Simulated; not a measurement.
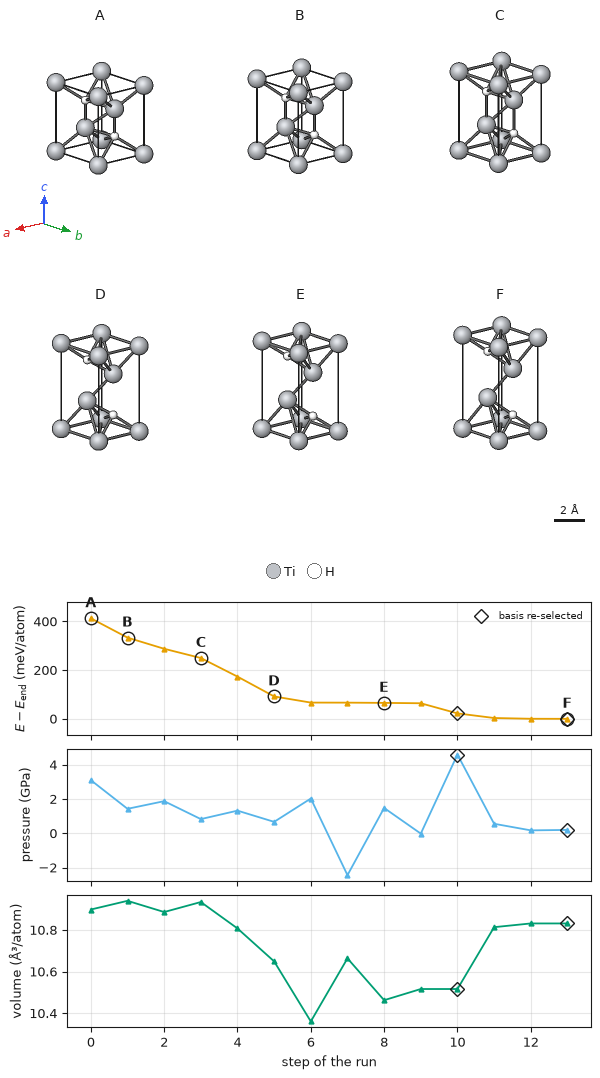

Frames of a relaxation of solid Ti$_{3}$H$_{2}$ (built on the A-type sesquioxide_164 type) (coarse preliminary run), marked on the history of the run. A ball-and-stick model of the cell of the calculation, seen from a free direction.

Case: A-type sesquioxide type (P-3m1, No. 164).

Theory: DFT PBE, scalar-relativistic, plane waves, PAW.

The input:
```yaml
crystal:
  lattice:
    - [3.4325184011, 0.0, 0.0]
    - [-1.7162592005, 2.9726481343, 0.0]
    - [0.0, 0.0, 5.3404410656]
  atoms:
    - { symbol: Ti, position: [0.0, 0.0, 0.0] }
    - { symbol: Ti, position: [0.3333333333, 0.6666666667, 0.645] }
    - { symbol: Ti, position: [0.6666666667, 0.3333333333, 0.355] }
    - { symbol: H, position: [0.3333333333, 0.6666666667, 0.245] }
    - { symbol: H, position: [0.6666666667, 0.3333333333, 0.755] }
basis:
  ecutwfc: 420
kpoints:
  mp_grid: { grid: [6, 6, 4] }
hamiltonian:
  xc: pbe
scf:
  occupations: { method: gaussian, width: 0.1 }
  lower_state_search: "off"
output:
  forces: true
  stress: true
  eigenvalues: true
relax:
  adjacent_minimum: "off"
  f_tol: 0.04
  max_steps: 70
  cell: { stress_tol: 0.4 }
```

Launched with:
```bash
dft run input.yaml --threads 1 --pin off --max-ram 2560MiB --backend cpu --events-out ev --progress --plain --runs-dir out
```

Question: Describe the path.

Answer: The largest moves relative to the cell, 0.58 Å, are those of H4 and H5. H5 goes along +c. Largest moves by element: H 0.58 Å, Ti 0.11 Å. The volume changes by −0.6 %, with a = b 3.433 → 2.935 Å (−14.5 %), c 5.340 → 7.262 Å (+36.0 %). Among the contacts that change: Ti2–H4 2.136 → 3.599 Å, Ti1–Ti1 3.433 → 2.935 Å, Ti2–Ti3 2.515 → 2.878 Å, Ti1–H4 2.375 → 2.074 Å. Bond angles that change, for instance: Ti3–H4–Ti3 112.3° → 87.7°, Ti1–H4–Ti3 163.1° → 178.3°, Ti1–H4–Ti3 75.9° → 91.1°. The space group stays P-3m1 (No. 164). Over 11 accepted moves (13 points after the start) the energy falls by 413 meV per atom. The largest force component goes from 1.4 to 0.027 eV/Å. The pressure goes from 3.10 to 0.20 GPa. At 2 points the geometry stayed and the basis and grid were re-selected for the new cell (energy shift of 41.6 meV per atom at most each time). Energy changes below include the shifts from bases selected anew. From step 0 to 1: Ti atoms move most (0.06 Å), volume +0.4 %, energy −79.3 meV per atom. From step 1 to 3: H atoms move most (0.06 Å), energy −83.8 meV per atom. From step 3 to 5: H atoms move most (0.38 Å), volume −2.6 %, energy −158 meV per atom. From step 5 to 8: H atoms move most (0.14 Å), volume −1.8 %, energy −26.4 meV per atom. From step 8 to 13: volume +3.5 %, energy −65.5 meV per atom.

| step | E − E(0), meV/atom | largest force component, eV/Å | pressure, GPa | volume, Å³/atom | note |
| --- | --- | --- | --- | --- | --- |
| 0 | 0.00 | 1.4248 | 3.10 | 10.898 |  |
| 1 | -79.35 | 0.4930 | 1.43 | 10.940 |  |
| 2 | -125.19 | 0.2089 | 1.88 | 10.886 |  |
| 3 | -163.11 | 0.3509 | 0.83 | 10.934 |  |
| 4 | -239.57 | 0.5526 | 1.32 | 10.808 |  |
| 5 | -321.07 | 0.3427 | 0.67 | 10.649 |  |
| 6 | -346.28 | 0.1346 | 2.03 | 10.361 |  |
| 7 | -346.53 | 0.1885 | -2.44 | 10.664 |  |
| 8 | -347.49 | 0.0527 | 1.48 | 10.463 |  |
| 9 | -349.04 | 0.0126 | -0.02 | 10.517 |  |
| 10 | -390.65 | 0.0140 | 4.60 | 10.517 | same geometry, new basis |
| 11 | -409.65 | 0.0884 | 0.56 | 10.814 |  |
| 12 | -412.73 | 0.0269 | 0.17 | 10.832 |  |
| 13 | -413.01 | 0.0267 | 0.20 | 10.832 | same geometry, new basis |

Time and hardware: the PBE cell relaxation behind this (5 atoms in its input) took 27 s of wall time on one thread of Arm Neoverse V2, with a peak memory of 0.33 GiB. The host was shared, so the time is rough. The program was a development build.
